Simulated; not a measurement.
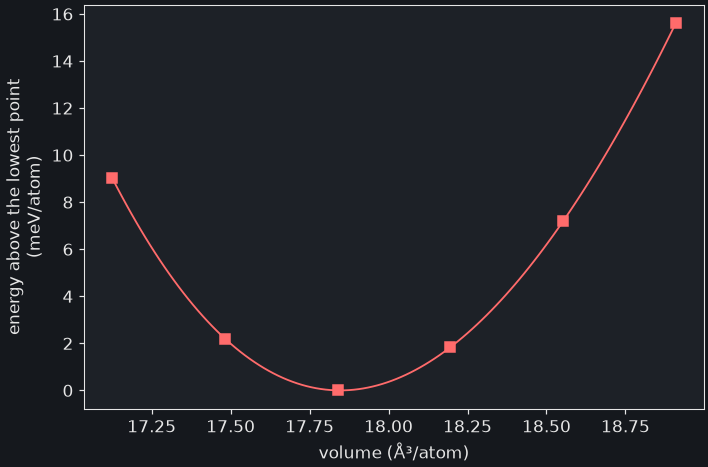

Plotted: energy above the lowest point against volume.

Method: equation of state of a cubic crystal from periodic Kohn-Sham density functional theory without spin, third-order Birch-Murnaghan fit to the free energies; pressure corrected for the finite basis (development build). Level: PBE.

### For which of these solids was it computed?
A. Ag, Fm-3m (No. 225)
B. LaO, Fm-3m (No. 225)
C. Lu, Im-3m (No. 229)

A, Ag: energy above the lowest point from 0.0 meV/atom to 15.6 meV/atom, V0 17.85 Å³/atom, B0 90.2 GPa. The others give: Lu, energy above the lowest point from 0.0 meV/atom to 16.4 meV/atom, V0 29.63 Å³/atom, B0 42.9 GPa; LaO, energy above the lowest point from 0.0 meV/atom to 26.8 meV/atom, V0 17.21 Å³/atom, B0 125 GPa.

For LaO, limits of the calculation: modest k-mesh, values are not fully converged in k.

For Lu, limits of the calculation: cubic model structure, not the ambient form.
